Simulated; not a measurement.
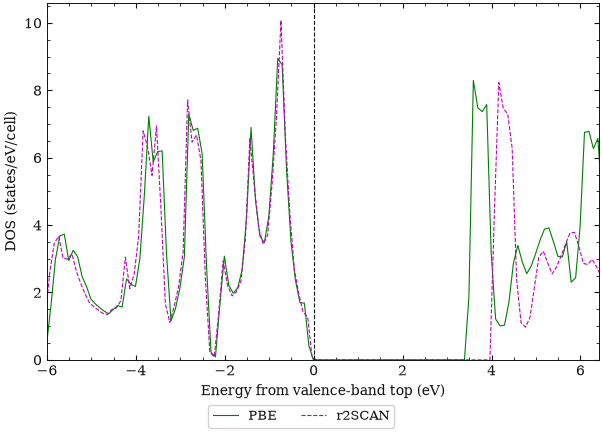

Total densities of states of AlH₃, space group P2_13, 16 atoms in the cell, by two methods on the same cell. Each is counted from its own valence-band top.

> How do the methods compare?

PBE gives a gap of 3.41 eV and r2SCAN gives a gap of 3.95 eV.

Settings. PBE: DFT PBE, scalar-relativistic, plane waves, PAW, no spin polarisation, 4×4×4 k mesh, 420 eV cutoff. r2SCAN: DFT r2SCAN, scalar-relativistic, plane waves, PAW, no spin polarisation, 4×4×4 k mesh, 500 eV cutoff, Gaussian smearing of 0.02 eV.

The structure is an invented one, so it need not be a known or stable phase.

Time and hardware: of two timed runs behind this, the shorter needed 58 s of wall time and the longer 1.7 min, on one thread of Arm Neoverse V1. Shared hosts; development build.
